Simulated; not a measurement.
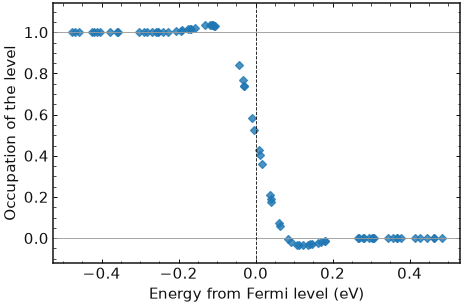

Occupations of the one-electron levels of the k mesh against their energy, from a run on CoB2Mo2, space group Immm (No. 71), 5 atoms in the cell, with the program.

> Which smearing scheme was used (Fermi-Dirac, Gaussian, Methfessel-Paxton or cold), and about what width?

Methfessel-Paxton smearing with a width of 0.098 eV. The occupations overshoot on both sides, up to 1.035 below the Fermi level and down to −0.035 above it; for the first-order scheme these extremes (±0.035) lie 1.22 widths, here 0.12 eV, from the Fermi level.

The run behind this (5 atoms in its input) took 18 s of wall time on one thread of Arm Neoverse V1. The host was shared, so the time is rough. The program was a development build.
